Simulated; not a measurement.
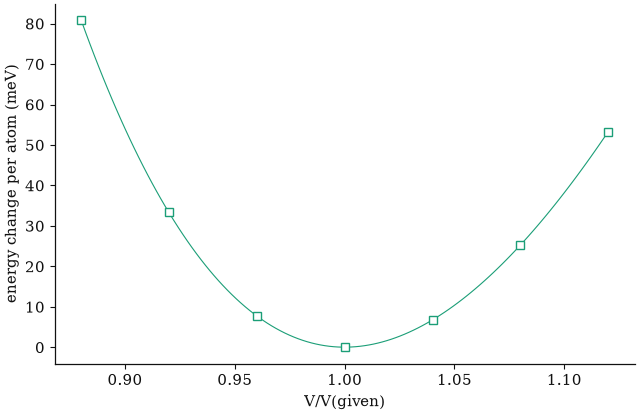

The figure shows the energy change per atom against V/V(given).

Computed with an electronic-structure code: plane-wave DFT, scalar-relativistic PAW made under PBE with cores redone for the functional, no dispersion; the given relaxed cell is scaled uniformly, energy at zero smearing counts from the unscaled cell, pressure at the given Fermi-Dirac smearing is positive in compression. Level: LDA, no spin polarisation.

Q: For which of these solids was it computed?
A. Tl, Fd-3m (No. 227), 38.4 Å³/atom
B. W, Im-3m (No. 229), 15.4 Å³/atom
C. Si, P6/mmm (No. 191), 14.3 Å³/atom

A: C, Si: energy change per atom from 0.00 meV to 80.90 meV, V0 14.28 Å³/atom, B0 101 GPa. The others give: W, energy change per atom from 0 meV to 287 meV, V0 15.41 Å³/atom, B0 335 GPa; Tl, energy change per atom from 0.00 meV to 52.35 meV, V0 38.38 Å³/atom, B0 23.6 GPa.

Timing: 21 timed runs behind this took 1.3 to 3.4 s of wall time each (median 2.1 s), on 2 to 4 threads (processor not recorded). The program was a development build.
